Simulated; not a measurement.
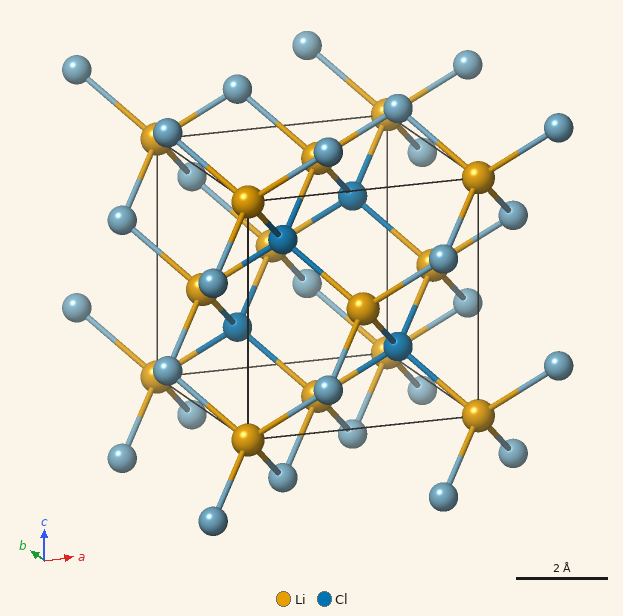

The crystal in a ball-and-stick representation, seen slightly off an axis. The lines enclose the drawn cell (a repeat of the simulation cell); boundary atoms appear with their images. Atoms outside the box are added where they are bonded to one inside, in fainter colours.

LiCl, a = 5.439 Å, b = 5.506 Å, c = 5.439 Å, α = 90.00°, β = 90.00°, γ = 90.00°. Strictly the space group is I-4m2 (No. 119, within 0.01 Å). It is a distorted form of a face-centred cubic structure, space group F-43m (No. 216) within 0.25 Å: zinc blende (sphalerite type). Provenance: a structure type filled with these elements by a generator (whether the compound takes this form wasn't checked). The cell was then strained or its atoms displaced on purpose. The program was used for an electronic-structure calculation on it.

This one geometry was computed with an electronic-structure code (DFT, plane waves, PAW) at three levels of theory: PBE, HSE06 and r2SCAN. It was relaxed with r2SCAN and then strained.

**How does the band gap change with the level of theory?**

PBE: a gap of 6.05 eV, direct; r2SCAN: a gap of 6.71 eV, direct; HSE06: a gap of 7.39 eV, direct.

**Collect the results in a table.**

| level | cutoff (eV) | k-mesh of the run's cell | gap (eV) | pressure (GPa) |
| --- | --- | --- | --- | --- |
| PBE | 420 | 8×8×8 | 6.05 | 0.8 |
| HSE06 | 420 | 6×6×6 | 7.39 | 0.3 |
| r2SCAN | 500 | 8×8×8 | 6.71 | 0.1 |

Gaps are taken on the k-mesh, the band path or extra points of each run.

Wall time of the runs with 2 atoms in the input: PBE single point, 0.92 s; r2SCAN single point, 2.2 s; HSE06 single point, 20 s. They ran on 4 threads (processor not recorded). The times give a sense of scale, and aren't a controlled comparison. The program was a development build.
